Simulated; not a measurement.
System CdTe (space group Fm-3m, No. 225); source of the atomic positions: the input geometry of an electronic-structure calculation (not necessarily at equilibrium).

```
Cd Te
1.0
     6.43129    0.00000    0.00000
     0.00000    6.43129    0.00000
     0.00000    0.00000    6.43129
Cd Te
4 4
Direct
  0.50000 0.00000 0.00000
  0.50000 0.50000 0.50000
  0.00000 0.00000 0.50000
  0.00000 0.50000 0.00000
  0.00000 0.00000 0.00000
  0.00000 0.50000 0.50000
  0.50000 0.00000 0.50000
  0.50000 0.50000 0.00000
```

Bonds are taken as Cd–Te below 3.6 Å; no other contact counts. Atoms with one bond or none are removed and atoms with two bonds are replaced by edges, until no such atom is left.

Derive the underlying net.

The result is a uninodal 6-connected, three-periodic net: Cd and Te are 6-connected nodes. It is the pcu net, known from NaCl, ReO3 and the B-X framework of perovskite. It is a single net, without interpenetration.

```json
{"node": "Cd and Te", "links": "6", "point symbol": "4¹²·6³", "coordination sequence": "6 18 38 66 102"}
```

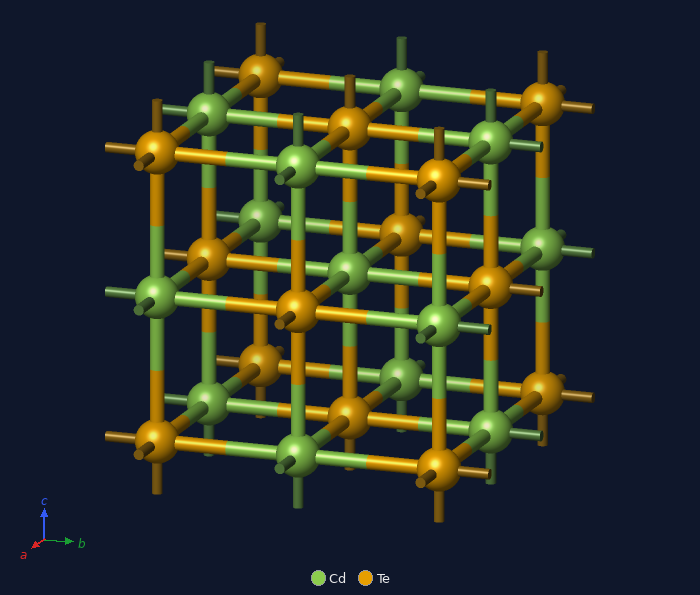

Nodes are coloured by element. Short stubs are edges that leave the cut-out.

The PBEsol single point behind this (2 atoms in its input) took 1.4 s of wall time on 4 threads (processor not recorded). The program was a development build.
